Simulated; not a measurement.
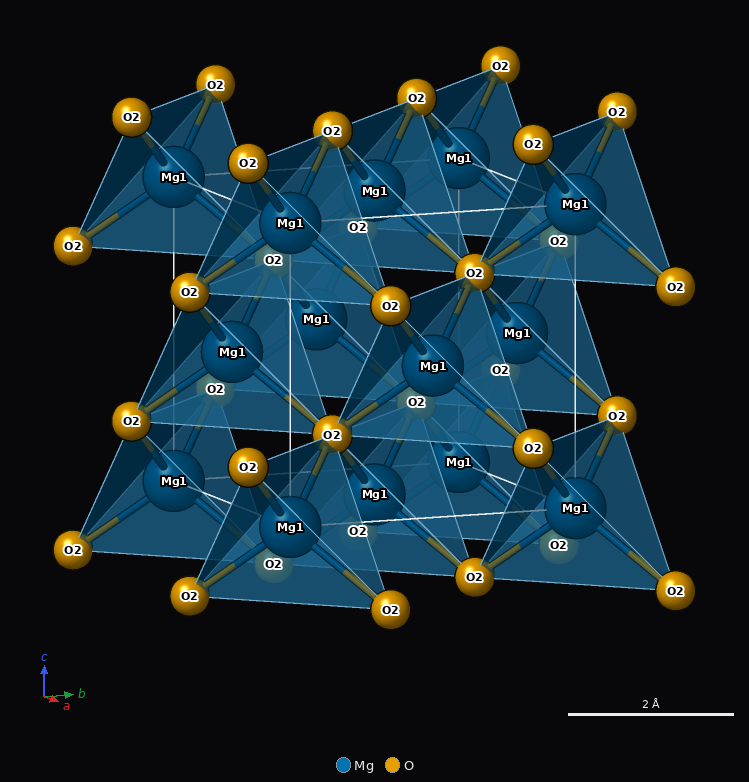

The structure (polyhedral view of the cell 4 times as large as that of the calculation, set on its symmetry axes, seen slightly off an axis; polyhedra are completed across the faces of the cell; atoms are numbered from 1 in the order of the input). An atom can appear more than once, as a periodic image.

# Two runs on MgO

System: MgO (F-43m, 2 atoms in the cell).
Method of the first run: DFT, r2SCAN, PAW with other files of the program's library (core large), scalar-relativistic, no spin polarisation.

Its volume is 0.55 times that of the source entry. Text and figures count atoms from 1; the logs count them from 0 in places.

## The input, the first run
```yaml
crystal:
  lattice:
    - [0.0, 1.8699114102, 1.8699114102]
    - [1.8699114102, 0.0, 1.8699114102]
    - [1.8699114102, 1.8699114102, 0.0]
  atoms:
    - { symbol: Mg, position: [0.0, 0.0, 0.0] }
    - { symbol: O, position: [0.25, 0.25, 0.25] }
kpoints:
  mp_grid: { grid: [16, 16, 16] }
scf:
  occupations: { method: fermi_dirac, width: 0.1 }
hamiltonian:
  xc: r2scan
  pseudopotentials: { kind: paw, core: large }
output:
  forces: true
  stress: true
  eigenvalues: true
```

Launched with:
```bash
dft run input.yaml --threads 1 --pin off --max-ram 2048MiB --backend cpu --events-out ev --progress --plain --runs-dir out
```

Hardware: 1 thread of Arm Neoverse V1, 112 GiB of memory available, shared host.

## Output, shortened to warnings, some set-up lines, iterations and results (the first run)
```
Warning: of Mg the run reads no dataset of the core that `hamiltonian.pseudopotentials.core` asks for: this build lists none beside the file that it uses, or the input names that file
Basis set: ecut = 500 eV, 331 PW (Γ), exchange–correlation on 80×80×80 points (64 copies of the dense FFT grid, shifted against one another)
Symmetry: 24 space group operations
k-points: 145 of 4096 (time reversal used)
Initial density: superposition of atomic densities (neutral atoms: chi_scale 0, normalization atom), corrected by the library's trained network
[...]
SCF iter   1: F=—  HF=-2492.933971 eV  |F-HF|=—  |Δ(HF+E_count)|=         —  Δρ=1.92e-2  dr2=2.18e-2  dr2_τ=2.51e-1  ethr=1.77e-3  ⟨swp⟩=5.1  Hψ=10619  notcnv=0
SCF iter   2: F=—  HF=-2493.028763 eV  |F-HF|=—  |Δ(HF+E_count)|=   9.48e-2  Δρ=7.37e-3  dr2=4.87e-3  dr2_τ=6.15e-4  ethr=1.36e-4  ⟨swp⟩=2.0  Hψ=4639  notcnv=0
SCF iter   3: F=—  HF=-2493.026318 eV  |F-HF|=—  |Δ(HF+E_count)|=   2.44e-3  Δρ=3.35e-3  dr2=4.59e-4  dr2_τ=1.27e-4  ethr=3.05e-5  ⟨swp⟩=2.8  Hψ=2699  notcnv=0
SCF iter   4: F=—  HF=-2493.026010 eV  |F-HF|=—  |Δ(HF+E_count)|=   3.08e-4  Δρ=7.71e-4  dr2=2.58e-5  dr2_τ=4.56e-6  ethr=2.87e-6  ⟨swp⟩=3.0  Hψ=2790  notcnv=0
SCF iter   5: F=—  HF=-2493.026007 eV  |F-HF|=—  |Δ(HF+E_count)|=   3.32e-6  Δρ=1.04e-4  dr2=5.05e-7  dr2_τ=5.60e-8  ethr=1.61e-7  ⟨swp⟩=3.0  Hψ=2899  notcnv=0
SCF iter   6: F=-2493.026008 eV  HF=-2493.026008 eV  |F-HF|=6.57e-9  |Δ(HF+E_count)|=   6.48e-7  Δρ=8.43e-6  dr2=3.44e-9  dr2_τ=6.28e-10  ethr=6.25e-10  ⟨swp⟩=6.6  Hψ=8752  …
SCF 1 converged in 6 iterations: F = -2493.026008 eV  dr2 = 3.44e-9
SCF converged after 6 iterations
Free energy (F): -2493.026008 eV
Harris-Foulkes:  -2493.026008 eV  (|F-HF|=6.57e-9)
Internal energy: -2493.026008 eV  (E = F + TS)
E sigma→0 (E₀):  -2493.026008 eV
Fermi energy:    16.097977 eV
--- Per-component energies (eV) ---
  E_band       = -223.509818
  E_kinetic    = 276.531616
  E_local      = -1507.465705  (includes V_loc(G=0)·N_el)
  E_nonlocal   = 146.155530
  E_hartree    = 538.981808
  E_xc         = -108.679597
  E_vxc        = -156.568168  (∫ρ·V_xc dr)
  E_paw        = -452.800681  (= ΣΔE_a)
  E_vpaw       = -69.863040  (= ΣTr[D̂ρ^β])
  E_aug_tail   = 0.001028  (compensation charges beyond the density's cutoff)
  E_vtau       = 9.735328  (kinetic-family band-sum trace: ∫τ·v_τ [+ j·A + Jᵃ·Aᵃ] dr)
  E_ewald      = -1385.691858
  E_core_change = -0.058149  (= ΣΔE_core)
  E_smearing   = -0.000000  (= −TS)
  E_closure    = 0.000000  (closes the sum)
  Σ components = -2493.026008   (vs F -2493.026008, Δ=0.00e0)
--- Forces (eV/Å), atoms counted from 1 ---
  atom   1  Mg     0.00000000    -0.00000000     0.00000000
  atom   2  O     -0.00000000     0.00000000     0.00000000
  max |Σ_I F_I| component: 5.92e-16 eV/Å
--- Stress (GPa, compression-positive) ---
      247.546317       0.000000      -0.000000
        0.000000     247.546317       0.000000
       -0.000000       0.000000     247.546317
  P = ⅓ Tr σ = 247.5463 GPa (2475.463 kbar)
```

The second run used a changed input.

## The two runs side by side

```csv
quantity,the first run,the second run
outcome,converged,converged
free energy per atom (eV),−1246.5130,−3750.8335
gap on the mesh (eV),8.34,8.35
pressure (GPa),247.55,248.06
largest force (eV/Å),0.000,0.000
SCF iterations,6,8
irreducible k-points,145,145
plane waves at Γ,331,531
wall time (shared host),5.8 s,47 s
```

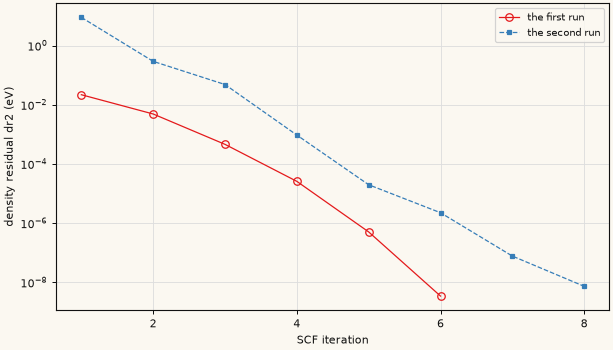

Convergence of the two runs: density residual dr2 against the SCF iteration. The first run takes 6 iterations in all, and the second run takes 8.

Which change of the input explains these differences?

The change (lines with − go, lines with + come):
```diff
-  pseudopotentials: { kind: paw, core: large }
+  pseudopotentials: { kind: all_electron, datasets: crystal }
```

The total energies belong to different models, so their difference says nothing on which is more stable or more accurate. The pressure goes from 247.55 to 248.06 GPa. The SCF takes 8 iterations against 6. The plane waves at Γ go from 331 to 531. On the same kind of shared host the second run took about 8.1 times as long.

## Output, shortened to warnings, some set-up lines, iterations and results (the second run)
```
Basis set: ecut = 680 eV, 531 PW (Γ), exchange–correlation on 90×90×90 points (27 copies of the dense FFT grid, shifted against one another)
Symmetry: 24 space group operations
k-points: 145 of 4096 (time reversal used)
Initial density: superposition of atomic densities (neutral atoms: chi_scale 0, normalization atom)
[...]
SCF iter   1: F=—  HF=-7504.085216 eV  |F-HF|=—  |Δ(HF+E_count)|=         —  Δρ=2.93e-1  dr2=8.94e0  dr2_τ=1.84e0  ethr=5.67e-2  ⟨swp⟩=2.1  Hψ=9746  notcnv=0
SCF iter   2: F=—  HF=-7501.606369 eV  |F-HF|=—  |Δ(HF+E_count)|=    2.48e0  Δρ=8.78e-2  dr2=2.92e-1  dr2_τ=6.74e-1  ethr=1.79e-3  ⟨swp⟩=2.2  Hψ=7884  notcnv=0  defer=2
SCF iter   3: F=—  HF=-7501.647026 eV  |F-HF|=—  |Δ(HF+E_count)|=   4.07e-2  Δρ=3.08e-2  dr2=4.82e-2  dr2_τ=1.18e-3  ethr=1.79e-3  ⟨swp⟩=2.4  Hψ=3554  notcnv=0
SCF iter   4: F=—  HF=-7501.664831 eV  |F-HF|=—  |Δ(HF+E_count)|=   1.78e-2  Δρ=5.17e-3  dr2=9.45e-4  dr2_τ=7.08e-5  ethr=3.01e-4  ⟨swp⟩=2.2  Hψ=4235  notcnv=0  defer=1
SCF iter   5: F=—  HF=-7501.668243 eV  |F-HF|=—  |Δ(HF+E_count)|=   3.41e-3  Δρ=9.08e-4  dr2=1.98e-5  dr2_τ=1.42e-4  ethr=5.91e-6  ⟨swp⟩=3.0  Hψ=4069  notcnv=0
SCF iter   6: F=—  HF=-7501.667026 eV  |F-HF|=—  |Δ(HF+E_count)|=   1.22e-3  Δρ=3.15e-4  dr2=2.25e-6  dr2_τ=4.73e-7  ethr=1.24e-7  ⟨swp⟩=3.0  Hψ=4791  notcnv=0
SCF iter   7: F=—  HF=-7501.667034 eV  |F-HF|=—  |Δ(HF+E_count)|=   8.38e-6  Δρ=4.78e-5  dr2=7.72e-8  dr2_τ=1.68e-7  ethr=1.40e-8  ⟨swp⟩=3.0  Hψ=4050  notcnv=0
SCF iter   8: F=-7501.667034 eV  HF=-7501.667034 eV  |F-HF|=4.46e-9  |Δ(HF+E_count)|=   1.00e-7  Δρ=1.39e-5  dr2=7.34e-9  dr2_τ=2.78e-9  ethr=4.83e-10  ⟨swp⟩=3.0  Hψ=3350  …
SCF 1 converged in 8 iterations: F = -7501.667034 eV  dr2 = 7.34e-9
  Residual-converged pass: ⟨swp⟩=2.0  Hψ=2900  notcnv=0  max |occ|·‖R‖ = 5.1e-6 eV (tolerance 5.3e-6 eV)  dr2=7.49e-9  dr2_τ=2.82e-9  dr2_onsite=1.08e-8  max |Δocc| = 9.9e-23
SCF converged after 8 iterations
Free energy (F): -7501.667034 eV
Harris-Foulkes:  -7501.667034 eV  (|F-HF|=4.46e-9)
Internal energy: -7501.667034 eV  (E = F + TS)
E sigma→0 (E₀):  -7501.667034 eV
Past the cutoff: the bands carry plane waves up to 2.50 times it, of which those up to 1.5 times it add -0.000711 eV an atom, each by itself; the spheres take 0.000207 eV an atom off the energy for waves past 2.50 times it
Past the cutoffs: a stress includes 0.0107 GPa for waves and charges beyond them, in addition to the slope of what the spheres take
In the spheres:  the bands' charges fall short by 2.6e-7 e at most (sound up to 1e-3)
Fermi energy:    15.656293 eV
--- Per-component energies (eV) ---
  E_band       = -232.325512
  E_kinetic    = 420.185360
  E_local      = -1222.502856  (includes V_loc(G=0)·N_el)
  E_nonlocal   = -270.811779
  E_hartree    = 576.577829
  E_xc         = -138.986162
  E_vxc        = -204.031336  (∫ρ·V_xc dr)
  E_paw        = -7635.829763  (= ΣΔE_a)
  E_vpaw       = -2278.304571  (= ΣTr[D̂ρ^β])
  E_vtau       = 14.591767  (kinetic-family band-sum trace: ∫τ·v_τ [+ j·A + Jᵃ·Aᵃ] dr)
  E_ewald      = -1385.691858
  E_smearing   = -0.000000  (= −TS)
  E_closure    = 2155.392195  (closes the sum)
  Σ components = -7501.667034   (vs F -7501.667034, Δ=9.09e-13)
  The terms above E_closure are by the made datasets' own strengths, without shells solved beside the bands.
--- Forces (eV/Å), atoms counted from 1 ---
  atom   1  Mg     0.00000000     0.00000000    -0.00000000
  atom   2  O     -0.00000000     0.00000000    -0.00000000
  max |Σ_I F_I| component: 2.78e-16 eV/Å
--- Stress (GPa, compression-positive) ---
      248.058182       0.000000      -0.000000
        0.000000     248.058182       0.000000
       -0.000000       0.000000     248.058182
  P = ⅓ Tr σ = 248.0582 GPa (2480.582 kbar)
```

For both runs: The cell is under a pressure of 248 GPa at this level, so it is not at its volume of zero pressure.
